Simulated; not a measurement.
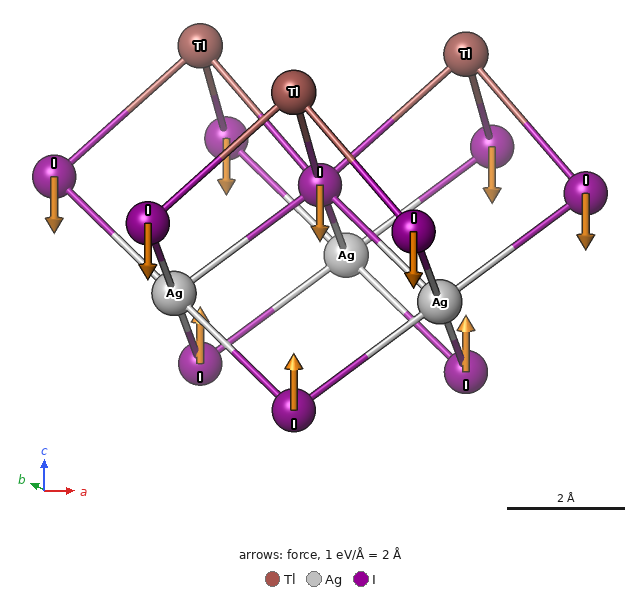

Starting geometry of a crystal of TlAgI$_{2}$ (built on the LiGaO2-166 type type) with the computed forces as orange arrows. A ball-and-stick model of the atoms within 5.0 Å of the atom that moves most (axes of the conventional cell (3 times the calculation's cell)), seen slightly off an axis. Lengths and directions refer to the drawn axes.

Method: DFT, PBEsol, plane waves, PAW. Settings: plane-wave cutoff 420 eV; k-point mesh 6 × 6 × 6; occupations fermi dirac; smearing width 0.03 eV; no spin polarisation; cell and atoms relaxed; force threshold 0.01 eV/Å; at most 120 steps.

Question: What follows when this structure is relaxed?

Answer: It isn't relaxed: the largest force vector, on I atoms, is 0.51 eV/Å. The atoms end up moving mostly along the starting forces (cosine between the two patterns 1.00). The largest moves relative to the cell, 0.14 Å, are those of I atoms. Tl and Ag stay in place. The drawn cell changes as follows: a = b 4.632 → 4.426 Å (−4.4 %), c 23.007 → 23.146 Å (+0.6 %); the volume changes by −8.1 %. Among the contacts that change: Ag–I 3.180 → 3.012 Å, I–Tl 3.409 → 3.414 Å. Bond angles that change, for instance: Tl–I–Tl 85.6° → 80.8°, Tl–I–Ag 174.4° → 170.4°. The space group stays R-3m (No. 166). Over 5 accepted moves (6 points after the start) the energy falls by 42.3 meV per atom. Largest force component: 0.51 eV/Å at the start, 0.00022 eV/Å at the end. Pressure: −2.07 GPa at the start and 0.00 GPa at the end. At 1 point the geometry stayed and the basis and grid were re-selected for the new cell (energy shift of 0.5 meV per atom at most each time).

The PBEsol relaxation behind this (4 atoms in its input) took 67 s of wall time on 2 threads of AMD EPYC (Zen 3), with a peak memory of 0.54 GiB. Launch command: `dft run input.yaml --threads 2 --pin off --max-ram 2211MiB --backend cpu --events-out ev --progress --plain --runs-dir out`. The host was shared, so the time is rough. The program was a development build.
